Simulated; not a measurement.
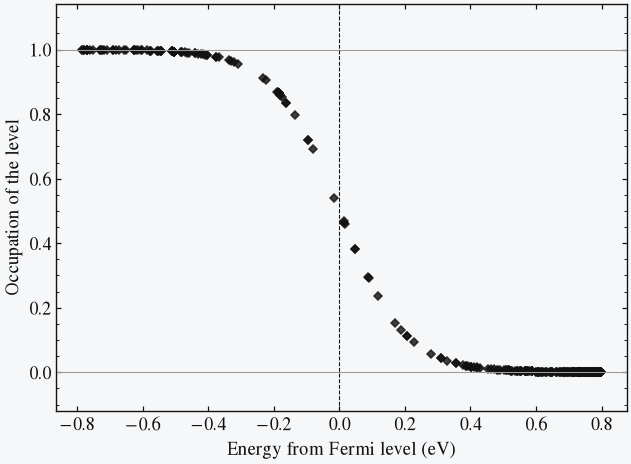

Occupations of the one-electron levels of the k mesh against their energy, from a run on CeNi₃, space group Pmmn (No. 59), 8 atoms in the cell, with the program.

**Name the smearing function and its width.**

Fermi-Dirac smearing with a width of 0.1 eV. The occupations stay between 0 and 1 and have long exponential tails; the slope at the Fermi level is 1/(4 × width).

The run behind this (8 atoms in its input) took 14 s of wall time on one thread (processor not recorded). The program was a development build.
